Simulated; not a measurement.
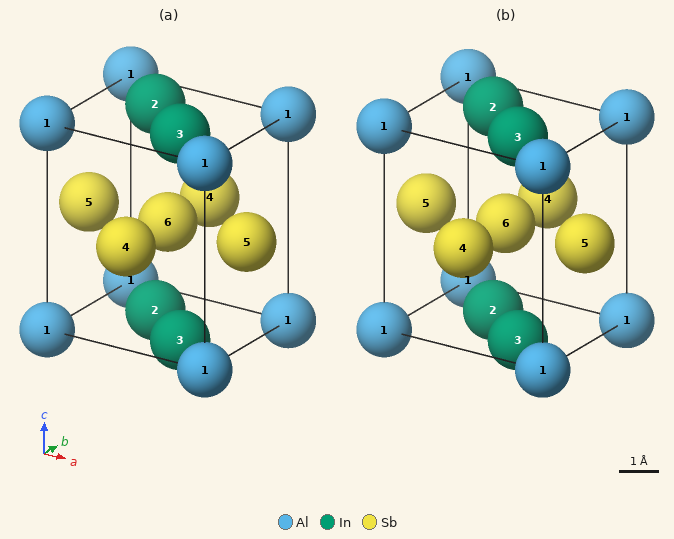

The structure of a crystal of AlIn2Sb3 (a generated structure, set up in P6/mmm) before (left) and after (right) a relaxation, at one scale.

The picture is a spheres-only view of the cell of the calculation, seen slightly off an axis.

Computed with DFT PBE, scalar-relativistic, plane waves, PAW. (plane-wave cutoff 420 eV; k-point mesh 6 × 6 × 8; occupations gaussian; smearing width 0.1 eV; no spin polarisation; cell and atoms relaxed; force threshold 0.01 eV/Å; at most 80 steps)

Summarise the run.

The run was cut off at its time limit before it had confirmed the relaxation, so the last structure need not be the relaxed one. The energy falls by 1.8 meV per atom in 1 geometry step. All forces vanish by symmetry, so only the cell relaxes. The pressure goes from −0.07 to 0.04 GPa. No atom moves by more than 0.005 Å relative to the cell. Cell: a = b 6.291 → 6.329 Å (+0.6 %), c 5.425 → 5.351 Å (−1.4 %). Volume −0.2 %. Among the contacts that change: In2–Sb4 3.264 → 3.240 Å, Sb4–Sb5 3.146 → 3.165 Å. The space group stays P6/mmm (No. 191). Cost: 110 s on 1 thread of Intel(R) Xeon(R) Processor @ 2.50GHz (Skylake/Cascade Lake), on a shared host, peak memory 0.6 GiB.
